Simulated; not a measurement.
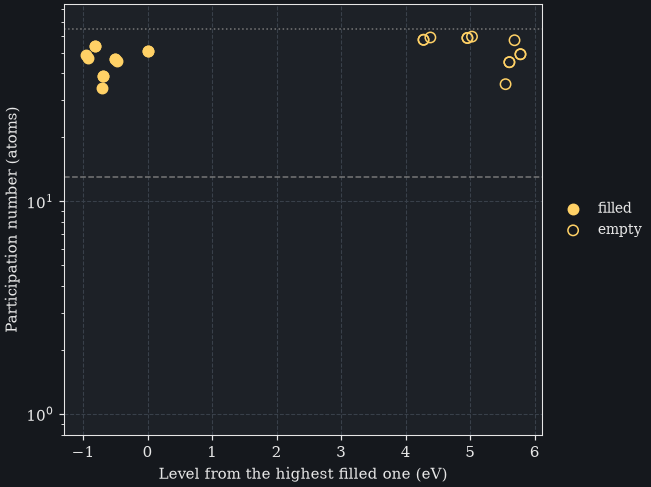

Write a caption with the findings.

Levels near the gap of a 65-atom cell against the number of atoms over which each spreads (dotted: all atoms; dashed: a fifth of them). Host BeSe with interstitial Na. System: Be₃₂Se₃₂Na (defect cell), 65 atoms in the cell, cell charge +1 e. Level of theory: DFT, HSE06, PAW, plane waves, one k point, (0.25, 0.25, 0.25), 420 eV cutoff, Fermi-Dirac smearing of 0.01 eV.

No level is localised: every one shown spreads over more than a fifth of the cell's atoms. The lowest empty level lies 4.28 eV above the highest filled one.

One k point in a finite cell, so levels carry errors of tenths of an eV.

A run of the HSE06 single point behind this (65 atoms in its input) needed 19 s (wall time) on one NVIDIA GB200 GPU, with 8 threads of Arm Neoverse V2. The host was shared, and the program was a development build.
